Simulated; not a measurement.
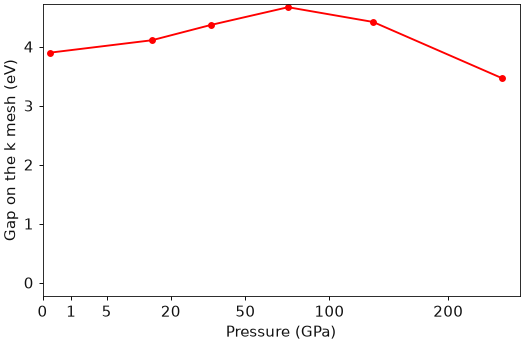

Smallest gap on the k mesh (the pressure axis goes as the square root).

System: rutile-type HfO₂, space group P4_2/mnm (No. 136), 6 atoms in the cell; at the first point, a = 4.880 Å, c = 3.238 Å (tetragonal axes), relaxed at zero pressure beforehand. The cell is squeezed to set volumes, with shape and atoms relaxed at each and kept in this structure, whether or not it stays the stable one. Level of theory: PBE, all-electron LAPW, no spin polarisation, no spin-orbit coupling, 7×7×11 k mesh, Fermi-Dirac smearing of 0.1 eV.

**How does the gap change along the series?**

The gap first widens from 3.90 eV to 4.67 eV at 73 GPa, then narrows to 3.47 eV at 256 GPa.

```
pressure  gap (eV)  V/V0
 0.1 GPa      3.90  1.00
  15 GPa      4.11  0.94
  35 GPa      4.37  0.88
  73 GPa      4.67  0.80
 133 GPa      4.42  0.72
 256 GPa      3.47  0.62
```

Spin-orbit coupling is left out, which matters for Hf. LDA, GGA and most meta-GGA functionals understate gaps. The usual form of HfO2 is monoclinic. A mesh with an odd division misses points of the zone boundary, where band edges can lie.

Time and hardware: 6 timed runs behind this (inputs of 6 atoms) needed 2.6 to 4.2 min of wall time each (median 2.9 min), on 2 threads of Intel Xeon at 2.5 GHz (Skylake/Cascade Lake). The hosts were shared with other jobs. The program was a development build.
